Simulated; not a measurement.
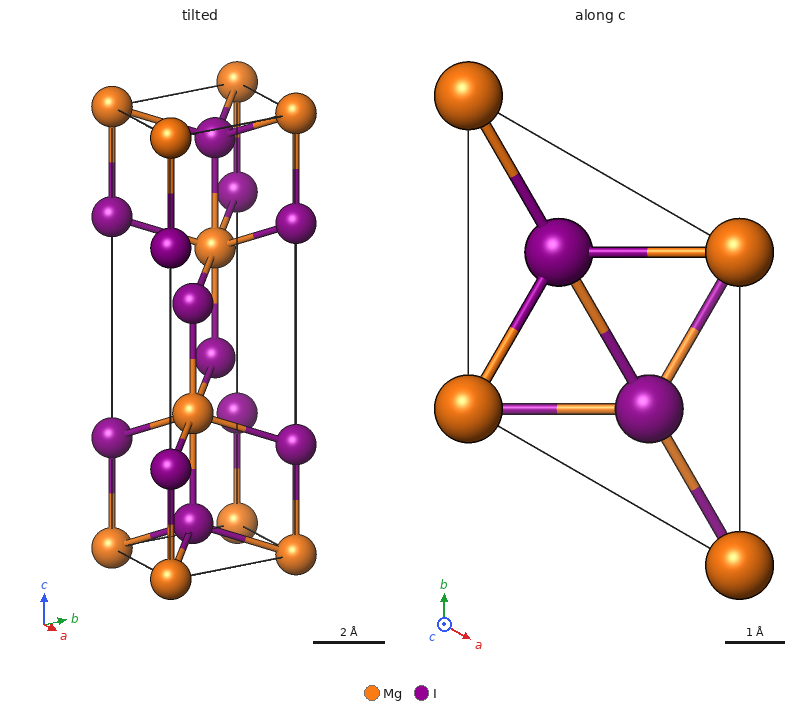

The figure gives a ball-and-stick picture of the atoms, viewed slightly off an axis and along the c axis. The parallelepiped is the conventional unit cell.

MgI2, space group R-3m (No. 166), a = 5.311 Å, b = 5.311 Å, c = 12.667 Å, α = 90.00°, β = 90.00°, γ = 120.00°. Provenance: a structure type filled with these elements by a generator (whether the compound takes this form wasn't checked). The cell was then strained or its atoms displaced on purpose. It was run through an electronic-structure code as a DFT input.

This one geometry was computed with an electronic-structure code (DFT, plane waves, PAW) at three levels of theory: HSE06, PBE and r2SCAN. It was relaxed with r2SCAN and then strained.

**How does the band gap change with the level of theory?**

PBE: a gap of 0.67 eV, indirect; r2SCAN: a gap of 1.41 eV, indirect; HSE06: a gap of 1.50 eV, indirect.

**Collect the results in a table.**

| level | cutoff (eV) | k-mesh of the run's cell | gap (eV) | pressure (GPa) |
| --- | --- | --- | --- | --- |
| HSE06 | 420 | 4×4×4 | 1.50 | 0.4 |
| PBE | 420 | 6×6×6 | 0.67 | 1.1 |
| r2SCAN | 500 | 6×6×6 | 1.41 | 0.9 |

Gaps are taken on the k-mesh or band path of each run.

Wall-clock times with 3 atoms in the input: PBE single point, 2 s; r2SCAN single point, 4.2 s; HSE06 single point, 43 s. They ran on 4 threads of Arm Neoverse V1. The times give a sense of scale, and aren't a controlled comparison. The hosts were shared, and the program was a development build.
